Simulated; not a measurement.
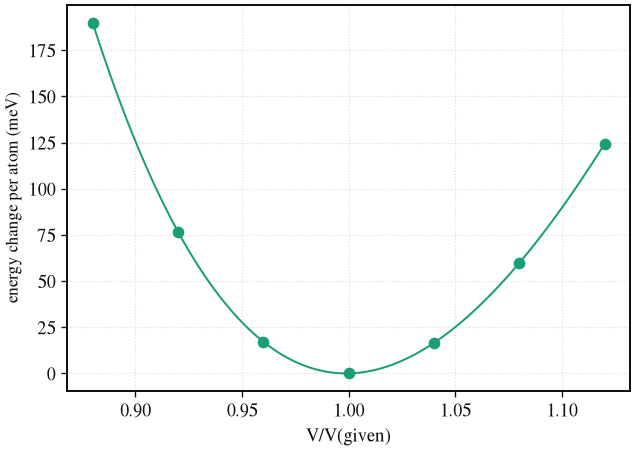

**Figure.** Energy change per atom against V/V(given) for Ru, space group Pm-3m (No. 221).

V(given) is 16.05 Å³/atom.

A third-order Birch–Murnaghan fit gives V0 = 16.03 Å³/atom, B0 = 210 GPa and B′ = 4.8. The energy change per atom is 190 meV at V/V(given) 0.88 and 124 meV at 1.12; the lowest computed point is at V/V(given) 1.00 (0 meV), in a single well.

Calculation: plane-wave DFT, scalar-relativistic PAW made under PBE with cores redone for the functional, no dispersion; the given relaxed cell is scaled uniformly, energy at zero smearing counts from the unscaled cell, pressure at the given Fermi-Dirac smearing is positive in compression. Level: revPBE, no spin polarisation.

```tsv
setting	value
wave cutoff	420 eV
smearing width	0.1 eV
k mesh	14×14×14
```

Structure:
```cif
data_structure
_symmetry_space_group_name_H-M 'P 1'
_symmetry_Int_Tables_number 1
_cell_length_a 2.5224
_cell_length_b 2.5224
_cell_length_c 2.5224
_cell_angle_alpha 90.000
_cell_angle_beta 90.000
_cell_angle_gamma 90.000
_cell_volume 16.05
loop_
_atom_site_label
_atom_site_type_symbol
_atom_site_fract_x
_atom_site_fract_y
_atom_site_fract_z
_atom_site_occupancy
Ru1 Ru 0.00000 0.00000 0.00000 1
```

Time and hardware: 7 timed runs behind this (revPBE equation of state) needed 0.4 to 0.68 s of wall time each (median 0.47 s), on 2 threads of AMD EPYC 9R45 (Zen 5). The hosts were shared, so the times are rough. The program was a development build.
